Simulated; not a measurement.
# Geometry relaxation, with input and output: GaSb₂ (part 1 of 2)

- system: GaSb₂ (P6₃/mmc, 6 atoms in the cell)
- method: DFT PBE, scalar-relativistic, plane waves, PAW, no spin polarisation

The structure was made by swapping elements on the sites of another compound; it need not be a known phase. It belongs to a series of runs on one base structure; here: 2H molybdenite type (P6_3/mmc, No. 194). Figures and captions count atoms from 1; the log counts them from 0 in places.

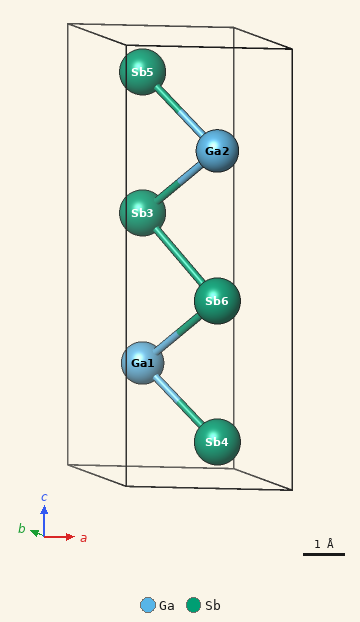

The input geometry (ball-and-stick view of the cell of the calculation, seen slightly off an axis; atoms are numbered from 1 in the order of the input). Near neighbours in the crystal (not all of them lie inside the picture): Ga has 6 Sb at 2.98 Å; Sb has 3 Ga at 2.98 Å and 3 Sb at 3.11 Å.

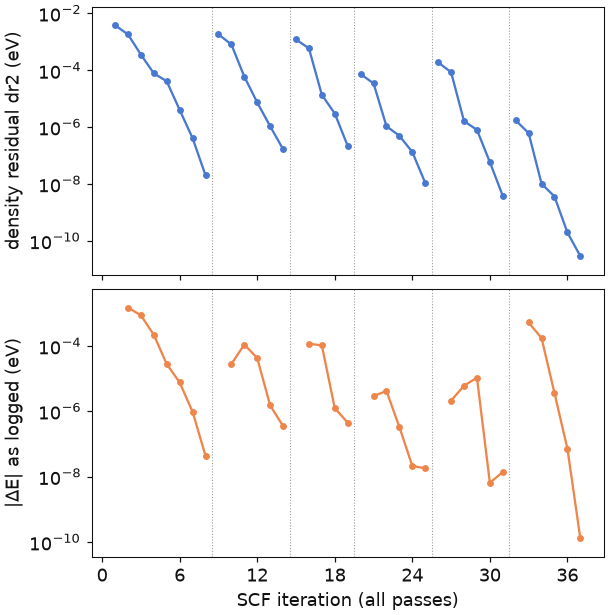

Convergence of the self-consistent field: density residual dr2 and size of the energy change against the SCF iteration. The dotted lines part the SCF passes of the relaxation: geometry steps, rejected trials and re-solves on a re-selected basis. The 6 passes take 5 to 8 iterations each, 37 in all.

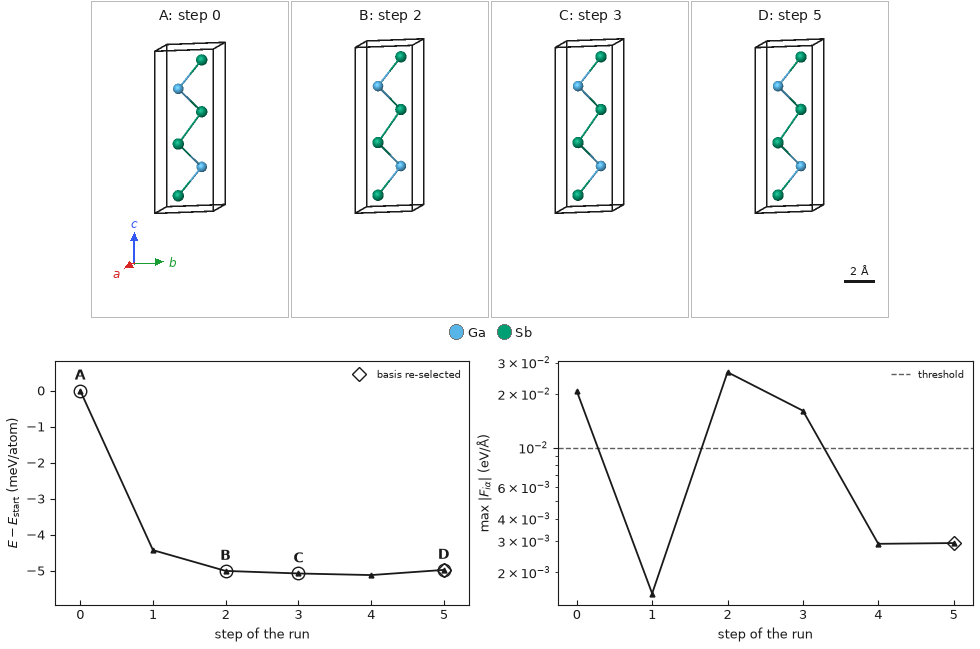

Frames of the relaxation (ball-and-stick view of the cell of the calculation, seen slightly off an axis) above the curves, on which the letters mark them (the first geometry is step 0 here and step 1 in the log).

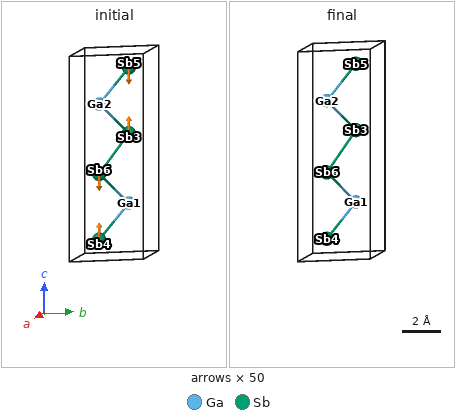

Before (left) and after (right) the relaxation, at one scale (ball-and-stick view of the cell of the calculation, seen slightly off an axis). The orange arrows give the displacements (without the part carried along by the change of the cell), magnified 50 times. The energy falls by 5.1 meV per atom in 4 geometry steps. Largest force component: 0.021 eV/Å at the start, 0.0029 eV/Å at the end. Pressure: −0.04 GPa at the start and 0.00 GPa at the end. The largest moves relative to the cell, 0.019 Å, are those of Sb3, Sb4, Sb5 and Sb6. Ga stays in place. The drawn cell changes as follows: a = b 4.160 → 4.071 Å (−2.1 %), c 11.000 → 11.235 Å (+2.1 %); the volume changes by −2.2 %. Distances before and after: Ga1–Sb4 2.976 → 2.946 Å, Sb3–Sb6 3.115 → 3.127 Å. Among the angles that change: Ga2–Sb5–Sb4 75.8° → 78.4°, Sb4–Sb5–Sb4 83.8° → 81.2°. The space group stays P6_3/mmc (No. 194). A last SCF at the same geometry on a re-selected plane-wave basis shifts the energy by +0.1 meV per atom. (Atoms are counted from 1 in the order of the input.)

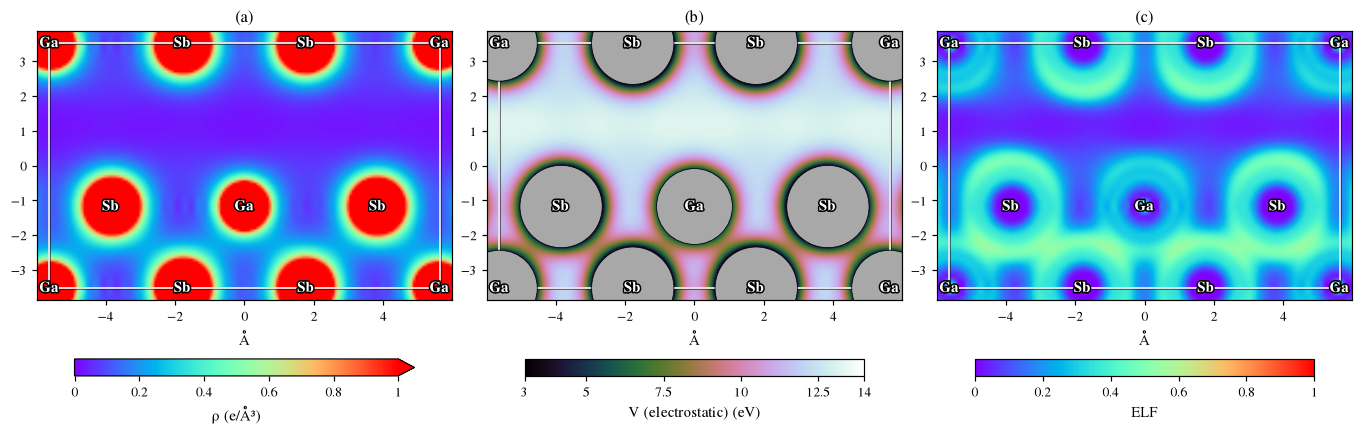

(a) valence electron density; (b) electrostatic potential energy of an electron; (c) ELF on the (110) plane of the conventional cell. Grey discs, where drawn, cover atomic cores. Ga–Sb (2.95 Å): the density is about 0.25 e/Å³ at the midpoint; the ELF is about 0.55 at the midpoint, which marks nearly free electrons, as in a simple metal. Sb–Sb (3.13 Å): the density is about 0.24 e/Å³ at the midpoint; the ELF is about 0.55 at the midpoint, which marks nearly free electrons, as in a simple metal. Away from the nuclei the density in this plane falls to 0.02 e/Å³ at its lowest. The strong features right at Ga lie inside the PAW spheres (semicore, d or f shells) and say nothing about bonding. Outside the cores the potential energy rises away from the atoms and is highest about 2.4 Å from the nearest atoms; outside the discs it spans about 10 eV, and its zero is arbitrary. The plotted fields are those of the smooth pseudo-waves, so they aren't physical inside the PAW spheres.

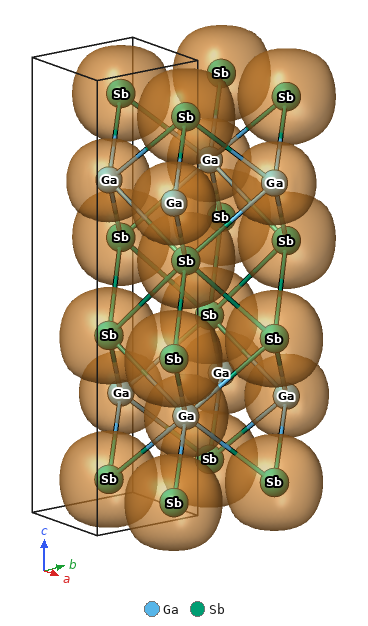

Isosurface of the valence charge density (pseudo) at 0.3 e/Å³ (orange), seen slightly off an axis. Sticks mark near contacts. The outline is the cell set on symmetry axes. At this value the density breaks into separate islands; it holds about 80 % of the electrons treated as valence (semicore included). It is pinched off along the Ga–Sb (2.95 Å) and Sb–Sb (3.13 Å) contacts. On the grid the lowest density along these lines, outside the cores, is 0.24 e/Å³ (Ga–Sb, 2.95 Å) and 0.24 e/Å³ (Sb–Sb, 3.13 Å).

The input and output of the run follow.

Input
```yaml
crystal:
  lattice:
    - [4.1597421214, 0.0, 0.0]
    - [-2.0798710607, 3.6024423503, 0.0]
    - [0.0, 0.0, 11.0003449797]
  atoms:
    - { symbol: Ga, position: [0.3333333333, 0.6666666667, 0.25] }
    - { symbol: Ga, position: [0.6666666667, 0.3333333333, 0.75] }
    - { symbol: Sb, position: [0.3333333333, 0.6666666667, 0.5901617178] }
    - { symbol: Sb, position: [0.6666666667, 0.3333333333, 0.0901617178] }
    - { symbol: Sb, position: [0.3333333333, 0.6666666667, 0.9098382822] }
    - { symbol: Sb, position: [0.6666666667, 0.3333333333, 0.4098382822] }
basis:
  ecutwfc: 420
kpoints:
  mp_grid: { grid: [12, 12, 4] }
hamiltonian:
  xc: pbe
scf:
  occupations: { method: gaussian, width: 0.1 }
output:
  forces: true
  stress: true
  eigenvalues: true
  write_density: true
  write_potential: true
  elf: true
  volumetric_format: npy
relax:
  adjacent_minimum: "off"
  f_tol: 0.01
  max_steps: 80
  cell: { stress_tol: 0.05 }
```

Run as:
```bash
dft run input.yaml --threads 1 --pin off --max-ram 2560MiB --backend cpu --events-out ev --progress --plain --runs-dir out
```

What the program printed
```
Engine: dft, x86_64-unknown-linux-gnu
Pseudopotentials: kind: paw
Pseudopotential: Ga, paw, valence charge 13, recommended cutoff 420 eV (normal), Ga.paw
Pseudopotential: Sb, paw, valence charge 15, recommended cutoff 420 eV (normal), Sb.paw
Functional definition: PBE
  parameter kappa = 0.804
  parameter beta = 0.06672455060314922
  exchange = pbe_x(kappa = kappa, mu = beta*pi^2/3)
  correlation = pbe_c(beta = beta)
Crystal: 6 atoms, lattice volume = 164.843 Å³
Basis set: ecut = 420 eV, 3151 PW (Γ), exchange–correlation on 60×60×150 points (8 copies of the dense FFT grid, shifted against one another)
Bands: 52, of which v1, the nominal top of the filled ones, is band 43 counted from 1 (42 counted from 0)
Symmetry: 24 space group operations
Space group: P63/mmc (ITA 194), of the structure as read, at distance tolerance 5.5e-5 Å
k-points: 57 of 576
Non-local potential: Ga, projectors of the file, l = 0: 2, l = 1: 2, l = 2: 3, l = 3: 1
Non-local potential: Sb, projectors of the file, l = 0: 2, l = 1: 2, l = 2: 2, l = 3: 2
PAW form: soft (Blöchl's): semilocal exchange-correlation on the pseudo side does not see the compensation charge
PAW one-centre angular grid: Ga, 590 points (default); XC on 64 Gauss nodes
PAW one-centre angular grid: Sb, 590 points (default); XC on 64 Gauss nodes
Initial density: superposition of atomic densities (neutral atoms: chi_scale 0, normalization atom), corrected by the library's trained network
Initial wavefunctions: pseudopotential atomic-orbital guess
Functional: x = pbe(κ = 0.804, μ = 0.2195149727645171), c = pbe(β = 0.06672455060314922)
SCF iter   1: F=—  HF=-33503.215706 eV  |F-HF|=—  |Δ(HF+E_count)|=         —  Δρ=1.68e-3  dr2=3.81e-3  ethr=1.77e-3  ⟨swp⟩=8.1  Hψ=11658  notcnv=0  defer=8
preconditioner: auto → Kerker (q_TF=auto, 2.448 Å⁻¹)  [metal: Δε(μ)=0.017 eV  Ē_g=11.963 eV  σ=0.100 eV  W_gap=0.09  n_scr=50 (ndim 8)  ℏωp=19.6 eV  f_vac=0.005  D(μ)=3.44/eV (n_scr^D=24)]
SCF iter   2: F=—  HF=-33503.214228 eV  |F-HF|=—  |Δ(HF+E_count)|=   1.48e-3  Δρ=1.16e-3  dr2=1.82e-3  ethr=4.43e-6  ⟨swp⟩=2.0  Hψ=5859  notcnv=0  defer=8
SCF iter   3: F=—  HF=-33503.215087 eV  |F-HF|=—  |Δ(HF+E_count)|=   8.59e-4  Δρ=4.30e-4  dr2=3.55e-4  ethr=2.11e-6  ⟨swp⟩=2.0  Hψ=5206  notcnv=0  defer=8
SCF iter   4: F=—  HF=-33503.215303 eV  |F-HF|=—  |Δ(HF+E_count)|=   2.16e-4  Δρ=2.42e-4  dr2=7.78e-5  ethr=4.13e-7  ⟨swp⟩=2.0  Hψ=4090  notcnv=0  defer=8
SCF iter   5: F=—  HF=-33503.215275 eV  |F-HF|=—  |Δ(HF+E_count)|=   2.77e-5  Δρ=1.68e-4  dr2=4.10e-5  ethr=9.05e-8  ⟨swp⟩=2.5  Hψ=5195  notcnv=0  defer=8
SCF iter   6: F=—  HF=-33503.215267 eV  |F-HF|=—  |Δ(HF+E_count)|=   7.61e-6  Δρ=3.13e-5  dr2=4.02e-6  ethr=4.76e-8  ⟨swp⟩=2.0  Hψ=5220  notcnv=0  defer=8
SCF iter   7: F=—  HF=-33503.215268 eV  |F-HF|=—  |Δ(HF+E_count)|=   9.62e-7  Δρ=2.06e-5  dr2=4.11e-7  ethr=4.67e-9  ⟨swp⟩=2.1  Hψ=3596  notcnv=0  defer=8
SCF iter   8: F=-33503.215268 eV  HF=-33503.215268 eV  |F-HF|=7.92e-9  |Δ(HF+E_count)|=   4.37e-8  Δρ=3.50e-6  dr2=2.03e-8  ethr=1.16e-10  ⟨swp⟩=14.0  Hψ=21531  notcnv=0
SCF 1 converged in 8 iterations: F = -33503.215268 eV  dr2 = 2.03e-8
  greatest PAW one-centre occupation: 0.996 electrons in one spin orbital (limit 2), on the Sb atom at site 4 (counted from 0), in its partial waves of l = 2
relax step   1: F+E_penalty+E_count = -33503.21526813 eV  Δ(F+E_penalty+E_count) = +0.000e0 eV  max|allowed force component| = 2.077e-2 eV/Å  Δτ_max = 0.0000 Å  P = -0.036 GPa  Ω = 164.843 Å³  (8 SCF iters, dr2 threshold 1.00e-7 eV, accepted)
Crystal: 6 atoms, lattice volume = 163.474 Å³
Basis set: ecut = 420 eV, 3157 PW (Γ), exchange–correlation on 60×60×150 points (8 copies of the dense FFT grid, shifted against one another)
Initial density: handed on by an earlier stage of this run
Initial wavefunctions: those handed on with the density
iter 1 solved again at ethr=2.38e-6 eV; its pass at ethr=3.10e-3 eV (dr2=2.05e-3 eV) is discarded
SCF iter   1: F=—  HF=-33503.241734 eV  |F-HF|=—  |Δ(HF+E_count)|=         —  Δρ=1.29e-3  dr2=1.83e-3  ethr=2.38e-6  ⟨swp⟩=2.3  Hψ=16249  notcnv=0
preconditioner: auto → Kerker (q_TF=auto, 2.451 Å⁻¹)  [metal: Δε(μ)=0.004 eV  Ē_g=11.968 eV  σ=0.100 eV  W_gap=0.03  n_scr=50 (ndim 8)  ℏωp=19.7 eV  f_vac=0.002  D(μ)=3.50/eV (n_scr^D=24)]
SCF iter   2: F=—  HF=-33503.241762 eV  |F-HF|=—  |Δ(HF+E_count)|=   2.78e-5  Δρ=8.45e-4  dr2=8.09e-4  ethr=2.13e-6  ⟨swp⟩=1.0  Hψ=2964  notcnv=0
SCF iter   3: F=—  HF=-33503.241873 eV  |F-HF|=—  |Δ(HF+E_count)|=   1.10e-4  Δρ=2.11e-4  dr2=6.01e-5  ethr=9.40e-7  ⟨swp⟩=2.0  Hψ=3707  notcnv=0
SCF iter   4: F=—  HF=-33503.241830 eV  |F-HF|=—  |Δ(HF+E_count)|=   4.24e-5  Δρ=6.73e-5  dr2=7.39e-6  ethr=6.99e-8  ⟨swp⟩=2.0  Hψ=4268  notcnv=0
SCF iter   5: F=—  HF=-33503.241832 eV  |F-HF|=—  |Δ(HF+E_count)|=   1.51e-6  Δρ=1.87e-5  dr2=1.08e-6  ethr=8.59e-9  ⟨swp⟩=2.0  Hψ=4067  notcnv=0
SCF iter   6: F=-33503.241832 eV  HF=-33503.241832 eV  |F-HF|=5.36e-8  |Δ(HF+E_count)|=   3.55e-7  Δρ=7.11e-6  dr2=1.68e-7  ethr=6.98e-10  ⟨swp⟩=11.2  Hψ=21504  notcnv=0
SCF 2 converged in 6 iterations: F = -33503.241832 eV  dr2 = 1.68e-7
relax step   2: F+E_penalty+E_count = -33503.24183210 eV  Δ(F+E_penalty+E_count) = -2.656e-2 eV  max|allowed force component| = 1.525e-3 eV/Å  Δτ_max = 0.0057 Å  P = -0.529 GPa  Ω = 163.474 Å³  energy of the carried Pulay correction = +2.975e-4 eV  (6 SCF iters, dr2 threshold 6.00e-7 eV, accepted)
Crystal: 6 atoms, lattice volume = 160.594 Å³
Basis set: ecut = 420 eV, 3121 PW (Γ), exchange–correlation on 60×60×150 points (8 copies of the dense FFT grid, shifted against one another)
iter 1 solved again at ethr=1.38e-6 eV; its pass at ethr=3.10e-3 eV (dr2=1.18e-3 eV) is discarded
SCF iter   1: F=—  HF=-33503.245511 eV  |F-HF|=—  |Δ(HF+E_count)|=         —  Δρ=5.66e-4  dr2=1.21e-3  ethr=1.38e-6  ⟨swp⟩=1.5  Hψ=14984  notcnv=0
preconditioner: auto → Kerker (q_TF=auto, 2.459 Å⁻¹)  [metal: Δε(μ)=0.017 eV  Ē_g=12.048 eV  σ=0.100 eV  W_gap=0.09  n_scr=50 (ndim 8)  ℏωp=19.9 eV  f_vac=0.001  D(μ)=3.39/eV (n_scr^D=24)]
SCF iter   2: F=—  HF=-33503.245394 eV  |F-HF|=—  |Δ(HF+E_count)|=   1.17e-4  Δρ=3.78e-4  dr2=5.89e-4  ethr=1.38e-6  ⟨swp⟩=1.0  Hψ=2964  notcnv=0
SCF iter   3: F=—  HF=-33503.245292 eV  |F-HF|=—  |Δ(HF+E_count)|=   1.03e-4  Δρ=6.60e-5  dr2=1.37e-5  ethr=6.85e-7  ⟨swp⟩=2.0  Hψ=3408  notcnv=0
SCF iter   4: F=—  HF=-33503.245293 eV  |F-HF|=—  |Δ(HF+E_count)|=   1.25e-6  Δρ=2.95e-5  dr2=3.02e-6  ethr=1.60e-8  ⟨swp⟩=2.0  Hψ=3530  notcnv=0
SCF iter   5: F=-33503.245293 eV  HF=-33503.245293 eV  |F-HF|=1.55e-7  |Δ(HF+E_count)|=   4.51e-7  Δρ=9.44e-6  dr2=2.20e-7  ethr=6.98e-10  ⟨swp⟩=8.9  Hψ=23116  notcnv=0
SCF 3 converged in 5 iterations: F = -33503.245293 eV  dr2 = 2.20e-7
relax step   3: F+E_penalty+E_count = -33503.24529322 eV  Δ(F+E_penalty+E_count) = -3.461e-3 eV  max|allowed force component| = 2.649e-2 eV/Å  Δτ_max = 0.0041 Å  P = +0.215 GPa  Ω = 160.594 Å³  energy of the carried Pulay correction = +9.319e-4 eV  (5 SCF iters, dr2 threshold 6.00e-7 eV, accepted)
Crystal: 6 atoms, lattice volume = 161.412 Å³
iter 1 solved again at ethr=1.08e-7 eV; its pass at ethr=3.10e-3 eV (dr2=9.27e-5 eV) is discarded
```

Run time: the PBE cell relaxation behind this (6 atoms in its input) took 2.8 min of wall time on one thread of Intel Xeon Platinum 8375C (Ice Lake), with a peak memory of 0.71 GiB. The host was shared, and the program was a development build.
